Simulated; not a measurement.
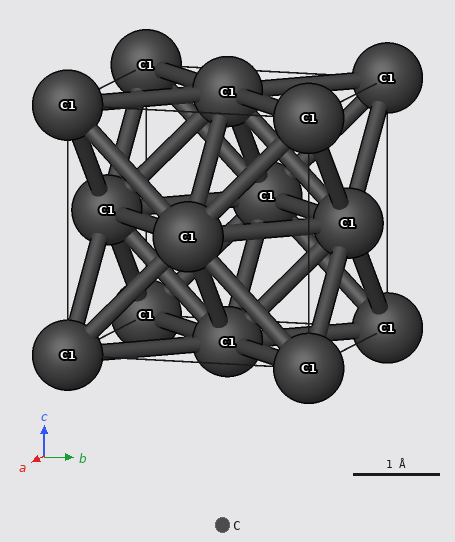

*The starting structure (ball-and-stick view of the cell 4 times as large as that of the calculation, set on its symmetry axes, seen slightly off an axis; atoms are numbered from 1 in the order of the input). An atom can appear more than once, as a periodic image.*

Near neighbours in the periodic cell (some may lie outside the picture): C has 12 C at 2.09 Å.

**Geometry relaxation of C (part 1 of 2)**

The run: geometry relaxation of C (Fm-3m, 1 atom in the cell). Method and program: DFT, PBEsol, plane waves, PAW, no spin polarisation.

The structure was built on a prototype by a generator; it need not be a known phase. Some settings of this run were made unusual or wrong on purpose. Figures and captions count atoms from 1; the log counts them from 0 in places.

**The input**
```yaml
crystal:
  lattice:
    - [0.0, 1.4812480342, 1.4812480342]
    - [1.4812480342, 0.0, 1.4812480342]
    - [1.4812480342, 1.4812480342, 0.0]
  atoms:
    - { symbol: C, position: [0.0, 0.0, 0.0] }
kpoints:
  mp_grid: { grid: [24, 24, 24] }
scf:
  occupations: { method: gaussian, width: 2.0 }
  max_iter: 75
hamiltonian:
  xc: pbesol
  pseudopotentials: { kind: paw }
output:
  forces: true
  stress: true
relax:
  f_tol: 0.005
  max_steps: 40
  cell: {}
```

Command:
```bash
dft run input.yaml --threads 1 --pin off --max-ram 2048MiB --backend cpu --events-out ev --progress --plain --runs-dir out
```

**Log**
```
The last accepted step is kept in [file] (removed where the run ends without a failure and the disk answers)
band count auto-derived: 7 (N_el = 4.0; filled up to band 2; 6 by the electrons, moments and atoms)
Engine: dft, aarch64-unknown-linux-gnu
Pseudopotentials: kind: paw
Pseudopotential: C, paw, valence charge 4, recommended cutoff 420 eV (normal), C.paw
Functional definition: PBEsol
  exchange = pbesol_x
  correlation = pbesol_c
Crystal: 1 atoms, lattice volume = 6.500 Å³
Basis set: ecut = 420 eV, 137 PW (Γ), exchange–correlation on 30×30×30 points (8 copies of the dense FFT grid, shifted against one another)
Bands: 7, of which v1, the nominal top of the filled ones, is band 2 counted from 1 (1 counted from 0)
Symmetry: 48 space group operations
Space group: Fm-3m (ITA 225), of the structure as read, at distance tolerance 1.9e-5 Å
k-points: 413 of 13824
Non-local potential: C, projectors of the file, l = 0: 2, l = 1: 2, l = 2: 1
PAW form: soft (Blöchl's): semilocal exchange-correlation on the pseudo side does not see the compensation charge
PAW frozen core: C, regenerated for the run's functional, and the local potential with it (the file was generated under x = pbe(κ = 0.804, μ = 0.2195149727645171), c = pbe(β = 0.06672455060314922))
PAW one-centre angular grid: C, 110 points (default); XC on 64 Gauss nodes
Initial density: superposition of atomic densities (neutral atoms: chi_scale 0, normalization atom), corrected by the library's trained network
Initial wavefunctions: pseudopotential atomic-orbital guess
Functional: x = pbesol(κ = 0.804, μ = 0.12345679012345678), c = pbesol(β = 0.046)
SCF iter   1: F=—  HF=-242.557696 eV  |F-HF|=—  |Δ(HF+E_count)|=         —  Δρ=4.22e-3  dr2=5.78e-4  ethr=1.77e-3  ⟨swp⟩=4.2  Hψ=18186  notcnv=0
preconditioner: auto → none  [metal: Δε(μ)=0.016 eV  Ē_g=25.802 eV  σ=2.000 eV  W_gap=0.00  n_scr=0 (ndim 8)  ℏωp=29.1 eV  f_vac=0.000  D(μ)=0.36/eV (n_scr^D=0)]
SCF iter   2: F=—  HF=-242.557412 eV  |F-HF|=—  |Δ(HF+E_count)|=   2.85e-4  Δρ=2.39e-3  dr2=1.98e-4  ethr=1.45e-5  ⟨swp⟩=1.0  Hψ=6211  notcnv=0
SCF iter   3: F=—  HF=-242.557402 eV  |F-HF|=—  |Δ(HF+E_count)|=   9.47e-6  Δρ=1.10e-3  dr2=4.78e-5  ethr=4.94e-6  ⟨swp⟩=2.3  Hψ=3841  notcnv=0
SCF iter   4: F=—  HF=-242.557386 eV  |F-HF|=—  |Δ(HF+E_count)|=   1.60e-5  Δρ=4.82e-4  dr2=9.04e-6  ethr=1.20e-6  ⟨swp⟩=1.0  Hψ=2891  notcnv=0
SCF iter   5: F=—  HF=-242.557382 eV  |F-HF|=—  |Δ(HF+E_count)|=   3.82e-6  Δρ=7.51e-5  dr2=2.20e-7  ethr=2.26e-7  ⟨swp⟩=1.8  Hψ=3435  notcnv=0
SCF iter   6: F=-242.557382 eV  HF=-242.557382 eV  |F-HF|=1.24e-9  |Δ(HF+E_count)|=   9.24e-8  Δρ=7.70e-6  dr2=2.31e-9  ethr=2.50e-9  ⟨swp⟩=3.1  Hψ=6277  notcnv=0
SCF 1 converged in 6 iterations: F = -242.557382 eV  dr2 = 2.31e-9
  greatest PAW one-centre occupation: 0.740 electrons in one spin orbital (limit 2), on the C atom at site 0 (counted from 0), in its partial waves of l = 0
relax step   1: F+E_penalty+E_count = -242.55738216 eV  Δ(F+E_penalty+E_count) = +0.000e0 eV  max|allowed force component| = 0.000e0 eV/Å  Δτ_max = 0.0000 Å  P = +19.381 GPa  Ω = 6.500 Å³  (6 SCF iters, dr2 threshold 1.00e-7 eV, accepted)
Crystal: 1 atoms, lattice volume = 6.801 Å³
Initial density: handed on by an earlier stage of this run
Initial wavefunctions: those handed on with the density
iter 1 solved again at ethr=5.02e-6 eV; its pass at ethr=3.10e-3 eV (dr2=2.01e-4 eV) is discarded
SCF iter   1: F=—  HF=-242.583376 eV  |F-HF|=—  |Δ(HF+E_count)|=         —  Δρ=2.16e-3  dr2=1.96e-4  ethr=5.02e-6  ⟨swp⟩=1.3  Hψ=23261  notcnv=0
preconditioner: auto → none  [metal: Δε(μ)=0.030 eV  Ē_g=25.100 eV  σ=2.000 eV  W_gap=0.01  n_scr=0 (ndim 8)  ℏωp=28.5 eV  f_vac=0.000  D(μ)=0.37/eV (n_scr^D=0)]
SCF iter   2: F=—  HF=-242.583380 eV  |F-HF|=—  |Δ(HF+E_count)|=   3.92e-6  Δρ=8.58e-4  dr2=2.97e-5  ethr=4.89e-6  ⟨swp⟩=1.0  Hψ=2891  notcnv=0
SCF iter   3: F=—  HF=-242.583393 eV  |F-HF|=—  |Δ(HF+E_count)|=   1.26e-5  Δρ=6.74e-5  dr2=1.12e-7  ethr=7.43e-7  ⟨swp⟩=1.9  Hψ=3474  notcnv=0
SCF iter   4: F=-242.583393 eV  HF=-242.583393 eV  |F-HF|=1.25e-12  |Δ(HF+E_count)|=   2.88e-7  Δρ=1.33e-6  dr2=3.84e-11  ethr=2.50e-9  ⟨swp⟩=3.0  Hψ=6269  notcnv=0
SCF 2 converged in 4 iterations: F = -242.583393 eV  dr2 = 3.84e-11
  greatest PAW one-centre occupation: 0.743 electrons in one spin orbital (limit 2), on the C atom at site 0 (counted from 0), in its partial waves of l = 0
relax step   2: F+E_penalty+E_count = -242.58339326 eV  Δ(F+E_penalty+E_count) = -2.601e-2 eV  max|allowed force component| = 0.000e0 eV/Å  Δτ_max = 0.0000 Å  P = +9.771 GPa  Ω = 6.801 Å³  energy of the carried Pulay correction = -1.040e-3 eV  (4 SCF iters, dr2 threshold 1.00e-7 eV, accepted)
Crystal: 1 atoms, lattice volume = 7.136 Å³
iter 1 solved again at ethr=5.32e-6 eV; its pass at ethr=3.10e-3 eV (dr2=2.13e-4 eV) is discarded
SCF iter   1: F=—  HF=-242.593214 eV  |F-HF|=—  |Δ(HF+E_count)|=         —  Δρ=2.15e-3  dr2=2.07e-4  ethr=5.32e-6  ⟨swp⟩=1.1  Hψ=23395  notcnv=0
preconditioner: auto → none  [metal: Δε(μ)=0.009 eV  Ē_g=24.381 eV  σ=2.000 eV  W_gap=0.00  n_scr=0 (ndim 8)  ℏωp=27.8 eV  f_vac=0.000  D(μ)=0.39/eV (n_scr^D=0)]
SCF iter   2: F=—  HF=-242.593215 eV  |F-HF|=—  |Δ(HF+E_count)|=   1.41e-6  Δρ=8.52e-4  dr2=3.09e-5  ethr=5.17e-6  ⟨swp⟩=1.0  Hψ=2891  notcnv=0
SCF iter   3: F=—  HF=-242.593229 eV  |F-HF|=—  |Δ(HF+E_count)|=   1.32e-5  Δρ=7.32e-5  dr2=1.39e-7  ethr=7.72e-7  ⟨swp⟩=1.9  Hψ=3527  notcnv=0
SCF iter   4: F=-242.593229 eV  HF=-242.593229 eV  |F-HF|=5.46e-12  |Δ(HF+E_count)|=   3.25e-7  Δρ=1.22e-6  dr2=2.89e-11  ethr=2.50e-9  ⟨swp⟩=3.0  Hψ=6290  notcnv=0
SCF 3 converged in 4 iterations: F = -242.593229 eV  dr2 = 2.89e-11
  greatest PAW one-centre occupation: 0.746 electrons in one spin orbital (limit 2), on the C atom at site 0 (counted from 0), in its partial waves of l = 0
relax step   3: F+E_penalty+E_count = -242.59322895 eV  Δ(F+E_penalty+E_count) = -9.836e-3 eV  max|allowed force component| = 0.000e0 eV/Å  Δτ_max = 0.0000 Å  P = +0.993 GPa  Ω = 7.136 Å³  energy of the carried Pulay correction = -2.146e-3 eV  (4 SCF iters, dr2 threshold 1.00e-7 eV, accepted)
Crystal: 1 atoms, lattice volume = 7.180 Å³
iter 1 solved again at ethr=7.96e-8 eV; its pass at ethr=3.10e-3 eV (dr2=3.18e-6 eV) is discarded
SCF iter   1: F=—  HF=-242.593217 eV  |F-HF|=—  |Δ(HF+E_count)|=         —  Δρ=2.66e-4  dr2=3.14e-6  ethr=7.96e-8  ⟨swp⟩=2.3  Hψ=23079  notcnv=0
preconditioner: auto → none  [metal: Δε(μ)=0.013 eV  Ē_g=24.290 eV  σ=2.000 eV  W_gap=0.00  n_scr=0 (ndim 8)  ℏωp=27.7 eV  f_vac=0.000  D(μ)=0.39/eV (n_scr^D=0)]
SCF iter   2: F=—  HF=-242.593218 eV  |F-HF|=—  |Δ(HF+E_count)|=   1.07e-6  Δρ=1.05e-4  dr2=4.64e-7  ethr=7.86e-8  ⟨swp⟩=1.0  Hψ=2895  notcnv=0
SCF iter   3: F=-242.593218 eV  HF=-242.593218 eV  |F-HF|=5.31e-9  |Δ(HF+E_count)|=   1.98e-7  Δρ=9.24e-6  dr2=2.17e-9  ethr=2.50e-9  ⟨swp⟩=3.2  Hψ=6389  notcnv=0
SCF 4 converged in 3 iterations: F = -242.593218 eV  dr2 = 2.17e-9
relax step   4: F+E_penalty+E_count = -242.59321801 eV  Δ(F+E_penalty+E_count) = +1.093e-5 eV  max|allowed force component| = 0.000e0 eV/Å  Δτ_max = 0.0000 Å  P = -0.040 GPa  Ω = 7.180 Å³  energy of the carried Pulay correction = -2.288e-3 eV  (3 SCF iters, dr2 threshold 1.00e-7 eV, accepted)
Initial wavefunctions: pseudopotential atomic-orbital guess (no wavefunctions were taken with the density)
iter 1 solved again at ethr=2.01e-6 eV; its pass at ethr=3.10e-3 eV (dr2=8.04e-5 eV) is discarded
SCF iter   1: F=—  HF=-242.597184 eV  |F-HF|=—  |Δ(HF+E_count)|=         —  Δρ=6.31e-4  dr2=4.63e-6  ethr=2.01e-6  ⟨swp⟩=2.0  Hψ=24937  notcnv=0
preconditioner: auto → none  [metal: Δε(μ)=0.013 eV  Ē_g=24.286 eV  σ=2.000 eV  W_gap=0.00  n_scr=0 (ndim 8)  ℏωp=27.7 eV  f_vac=0.000  D(μ)=0.39/eV (n_scr^D=0)]
SCF iter   2: F=—  HF=-242.597188 eV  |F-HF|=—  |Δ(HF+E_count)|=   4.23e-6  Δρ=3.06e-4  dr2=8.93e-7  ethr=1.16e-7  ⟨swp⟩=1.1  Hψ=2921  notcnv=0
SCF iter   3: F=—  HF=-242.597190 eV  |F-HF|=—  |Δ(HF+E_count)|=   1.66e-6  Δρ=2.99e-5  dr2=9.49e-9  ethr=2.23e-8  ⟨swp⟩=2.0  Hψ=3715  notcnv=0
SCF iter   4: F=—  HF=-242.597190 eV  |F-HF|=—  |Δ(HF+E_count)|=   1.71e-8  Δρ=7.13e-7  dr2=1.48e-11  ethr=2.37e-10  ⟨swp⟩=1.8  Hψ=3384  notcnv=0
SCF iter   5: F=-242.597190 eV  HF=-242.597190 eV  |F-HF|=0.00e0  |Δ(HF+E_count)|=  5.46e-12  Δρ=5.02e-8  dr2=4.50e-14  ethr=1.00e-12  ⟨swp⟩=4.0  Hψ=7475  notcnv=0
SCF 5 converged in 5 iterations: F = -242.597190 eV  dr2 = 4.50e-14
relax step   5: F+E_penalty+E_count = -242.59718970 eV  Δ(F+E_penalty+E_count) = -3.972e-3 eV  max|allowed force component| = 0.000e0 eV/Å  Δτ_max = 0.0000 Å  P = +0.792 GPa  Ω = 7.180 Å³  stress off target by 7.92e-1 GPa  SCF on the basis re-selected at this cell (its energy is not comparable with the rows above)  (5 SCF iters)
basis re-selected at this cell: Δ(F+E_penalty+E_count) = -3.972e-3 eV, ΔP = +0.832 GPa vs the last step (what re-selecting the basis moved, of the pressure what is left beyond the Pulay correction that the steps carried, after the strain that the cell walked since its last selection, with what the two solves' SCF thresholds leave and, on support functions, any second-order correction that the steps lacked; it is no measure of the basis error at this ecutwfc). This SCF's stress stands 7.92e-1 GPa from its target on what of the cell is left free (relax.cell.stress_tol is 5.00e-2 GPa) and its largest allowed force component is 0.00e0 eV/Å (relax.f_tol is 5.00e-3 eV/Å): not within both, so this SCF does not close the relaxation
Crystal: 1 atoms, lattice volume = 7.214 Å³
iter 1 solved again at ethr=4.42e-8 eV; its pass at ethr=3.10e-3 eV (dr2=1.77e-6 eV) is discarded
SCF iter   1: F=—  HF=-242.597152 eV  |F-HF|=—  |Δ(HF+E_count)|=         —  Δρ=1.95e-4  dr2=1.75e-6  ethr=4.42e-8  ⟨swp⟩=2.3  Hψ=23169  notcnv=0
preconditioner: auto → none  [metal: Δε(μ)=0.015 eV  Ē_g=24.216 eV  σ=2.000 eV  W_gap=0.00  n_scr=0 (ndim 8)  ℏωp=27.6 eV  f_vac=0.000  D(μ)=0.39/eV (n_scr^D=0)]
SCF iter   2: F=—  HF=-242.597153 eV  |F-HF|=—  |Δ(HF+E_count)|=   1.02e-6  Δρ=7.66e-5  dr2=2.60e-7  ethr=4.37e-8  ⟨swp⟩=1.0  Hψ=2891  notcnv=0
SCF iter   3: F=-242.597153 eV  HF=-242.597153 eV  |F-HF|=2.79e-9  |Δ(HF+E_count)|=   1.06e-7  Δρ=6.52e-6  dr2=1.19e-9  ethr=2.50e-9  ⟨swp⟩=3.1  Hψ=6266  notcnv=0
SCF 6 converged in 3 iterations: F = -242.597153 eV  dr2 = 1.19e-9
```

Timing: the run behind this took 13 s of wall time on one thread of Arm Neoverse V1, with a peak memory of 0.27 GiB. The host was shared, so the time is rough. The program was a development build.
